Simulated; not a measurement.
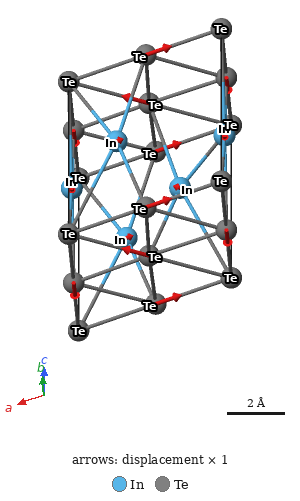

This is a relaxation of solid In3Te4 (a generated structure, set up in P-62m). The starting structure is drawn; red arrows show the displacements (the part carried along by the change of the cell is left out), at their true length.

Style: ball-and-stick. Shown: the cell of the calculation, from a free direction.

These are results of an electronic-structure code, DFT PBE, scalar-relativistic, plane waves, PAW, not measurements. Settings: plane-wave cutoff 420 eV; k-point mesh 6 × 6 × 6; occupations gaussian; smearing width 0.1 eV; no spin polarisation; cell and atoms relaxed; force threshold 0.01 eV/Å; at most 80 steps.

> Which element moves most?

Tellurium: up to 1.11 Å, against 0.30 Å for indium.

> What happened in the run?

After 19 accepted moves (24 points after the start) the energy has fallen by 131 meV per atom. The largest force component goes from 0.11 to 0.00026 eV/Å. Pressure: 0.59 GPa at the start and 0.00 GPa at the end. The line search rejected the trial steps at points 4, 10, 19 of the run, counted from 0. The SCF was repeated twice at an unchanged geometry on a basis and grid sized afresh for the cell, which shifted the energy by 19.8 meV per atom at most. The largest moves relative to the cell, 1.11 Å, are those of Te atoms. Largest moves by element: Te 1.11 Å, In 0.30 Å. The volume changes by +8.7 %, with a = b 6.426 → 8.243 Å (+28.3 %), c 6.337 → 4.185 Å (−34.0 %). Among the contacts that change: Te–Te 3.248 → 5.277 Å, Te–Te 3.213 → 4.582 Å, In–Te 4.219 → 3.599 Å, In–Te 3.398 → 3.176 Å. Bond angles that change, for instance: Te–In–Te 137.6° → 82.4°, In–Te–In 137.6° → 82.4°, In–Te–Te 111.2° → 138.8°. The space group stays P-62m (No. 189).

A run of the PBE cell relaxation behind this (7 atoms in its input) took 7.9 min on one thread of Intel Xeon 6975P-C (Granite Rapids), with a peak memory of 0.71 GiB. The command was `dft run input.yaml --threads 1 --pin off --max-ram 2560MiB --backend cpu --events-out ev --progress --plain --runs-dir out`. The host was shared with other jobs. The program was a development build.
